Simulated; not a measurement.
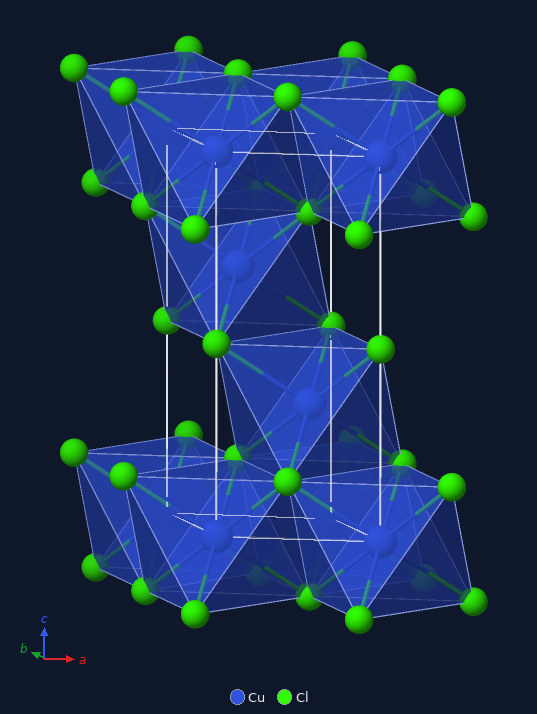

We look at a polyhedral model of the crystal slightly off an axis. The conventional unit cell is drawn as a box. Some atoms of the next cells are drawn as well.

CuCl, space group R-3m (No. 166), a = 3.680 Å, b = 3.680 Å, c = 8.510 Å, α = 90.00°, β = 90.00°, γ = 120.00°. Starting structure: a structure type filled with these elements by a generator (whether the compound takes this form wasn't checked). The cell was then strained or its atoms displaced on purpose. The program was used for an electronic-structure calculation on it.

This one geometry was computed with an electronic-structure code (DFT, plane waves, PAW) at three levels of theory: r2SCAN, PBE and HSE06. It was relaxed with r2SCAN and then strained.

**Which level gives the highest pressure at this volume, and what does that say about its equilibrium volume?**

Highest: PBE (1.1 GPa) and HSE06 (1.5 GPa), which points to the largest equilibrium volume. Lowest, with the smallest volume: r2SCAN (-1.0 GPa). Levels within 0.5 GPa of each other can't be told apart.

**How does the band gap change with the level of theory?**

PBE: a gap of 0.28 eV, indirect; r2SCAN: a gap of 0.82 eV, indirect; HSE06: a gap of 2.24 eV, indirect.

**Collect the results in a table.**

| level | cutoff (eV) | k-mesh of the run's cell | gap (eV) | pressure (GPa) |
| --- | --- | --- | --- | --- |
| r2SCAN | 500 | 8×8×8 | 0.82 | -1.0 |
| PBE | 420 | 8×8×8 | 0.28 | 1.1 |
| HSE06 | 420 | 6×6×6 | 2.24 | 1.5 |

Gaps are taken on the k-mesh, the band path or extra points of each run.

Wall times with 2 atoms in the input: PBE single point, 0.95 s; r2SCAN single point, 2 s; HSE06 single point, 24 s. They ran on 4 threads (processor not recorded). The times give a sense of scale, and aren't a controlled comparison. The program was a development build.
